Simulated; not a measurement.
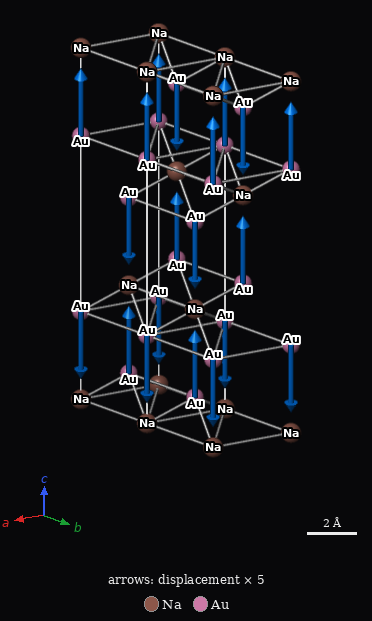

A relaxation of a crystal of NaAu2 (a generated structure, set up in R-3m) (coarse preliminary run). The starting structure is drawn; blue arrows show the displacements (the part carried along by the change of the cell is left out), magnified 5 times.

A ball-and-stick model of the conventional cell (3 times the calculation's cell), repeated 1 × 2 × 1 with one cell outlined, seen from a free direction. Lengths and directions refer to the drawn axes.

Level of theory: DFT PBE, scalar-relativistic, plane waves, PAW.

Input
```yaml
crystal:
  lattice:
    - [1.71604058, 0.99075649, 5.40733798]
    - [-1.71604058, 0.99075649, 5.40733798]
    - [0.0, -1.98151298, 5.40733798]
  atoms:
    - { symbol: Na, position: [0.0, 0.0, 0.0] }
    - { symbol: Au, position: [0.25, 0.25, 0.25] }
    - { symbol: Au, position: [0.75, 0.75, 0.75] }
basis:
  ecutwfc: 420
kpoints:
  mp_grid: { grid: [6, 6, 6] }
hamiltonian:
  xc: pbe
scf:
  occupations: { method: gaussian, width: 0.1 }
  lower_state_search: "off"
output:
  forces: true
  stress: true
  eigenvalues: true
relax:
  adjacent_minimum: "off"
  f_tol: 0.04
  max_steps: 70
  cell: { stress_tol: 0.4 }
```

Command:
```bash
dft run input.yaml --threads 1 --pin off --max-ram 2048MiB --backend cpu --events-out ev --progress --plain --runs-dir out
```

Q: Atoms of which element are displaced furthest, and by how much?

A: Gold: up to 0.63 Å, against 0.00 Å for sodium.

Q: What did the optimiser do to the structure, and how much energy did it gain?

A: The largest moves relative to the cell, 0.63 Å, are those of Au2 and Au3. Au3 goes along +c. Na stays in place. Cell: a = b 3.432 → 3.018 Å (−12.1 %), c 16.222 → 21.987 Å (+35.5 %). Volume +4.8 %. Among the contacts that change: Na1–Au2 2.399 → 3.015 Å, Au2–Au2 3.432 → 3.018 Å, Na1–Na1 3.432 → 3.018 Å, Au2–Au3 3.352 → 2.972 Å. Bond angles that change, for instance: Na1–Au3–Na1 91.4° → 60.1°. The space group stays R-3m (No. 166). The energy falls by 3.458 eV per cell of the calculation in 13 accepted moves (15 points after the start). Largest force component: 3.9 eV/Å at the start, 0.0093 eV/Å at the end. Pressure: 21.98 GPa at the start and −0.18 GPa at the end. The SCF was repeated twice at an unchanged geometry on a basis and grid sized afresh for the cell, which shifted the energy by 0.113 eV per cell of the calculation at most.

Run time: the PBE cell relaxation behind this (3 atoms in its input) took 51 s of wall time on one thread of Arm Neoverse V1, with a peak memory of 0.35 GiB. The host was shared with other jobs. The program was a development build.
